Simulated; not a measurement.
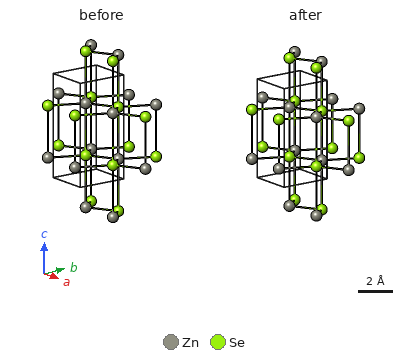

The structure of a crystal of ZnSe (built on the h-MgO (five-fold) type) before (left) and after (right) a relaxation, at one scale.

A ball-and-stick model of the cell of the calculation, repeated 2 × 1 × 1 with one cell outlined, seen slightly off an axis.

Theory: DFT, PBEsol, plane waves, PAW.

Input file:
```yaml
crystal:
  lattice:
    - [4.201663793, 0.0, 0.0]
    - [-2.1008318965, 3.6387475829, 0.0]
    - [0.0, 0.0, 6.2250479954]
  atoms:
    - { symbol: Zn, position: [0.3333333333, 0.6666666667, 0.25] }
    - { symbol: Zn, position: [0.6666666667, 0.3333333333, 0.75] }
    - { symbol: Se, position: [0.6666666667, 0.3333333333, 0.25] }
    - { symbol: Se, position: [0.3333333333, 0.6666666667, 0.75] }
kpoints:
  mp_grid: { grid: [6, 6, 4] }
hamiltonian:
  xc: pbesol
scf:
  occupations: { method: fermi_dirac, width: 0.02 }
relax:
  f_tol: 0.005
  cell: {}
```

Launched with:
```bash
dft run input.yaml --threads 2 --pin off --max-ram 2211MiB --backend cpu --events-out ev --progress --plain --runs-dir out
```

> Summarise the run.

After 3 accepted moves (4 points after the start) the energy has fallen by 60.2 meV per cell of the calculation. All forces vanish by symmetry, so only the cell relaxes. Pressure: −2.96 GPa at the start and −0.01 GPa at the end. The SCF was repeated once at an unchanged geometry on a basis and grid sized afresh for the cell, which shifted the energy by 1.9 meV per cell of the calculation at most. No atom moves by more than 0.005 Å relative to the cell. The drawn cell changes as follows: a = b 4.202 → 4.166 Å (−0.9 %), c 6.225 → 5.898 Å (−5.2 %); the volume changes by −6.9 %. Among the contacts that change: Zn1–Se4 3.113 → 2.949 Å, Zn1–Se3 2.426 → 2.405 Å. The space group stays P6_3/mmc (No. 194).

Limits of the set-up: without a dispersion correction the spacing of layers or molecules that only dispersion holds together is unreliable.

The PBEsol relaxation behind this (4 atoms in its input) took 20 s (wall time) on 2 threads of Intel Xeon at 2.5 GHz (Skylake/Cascade Lake), with a peak memory of 0.44 GiB. The host was shared, so the time is rough. The program was a development build.
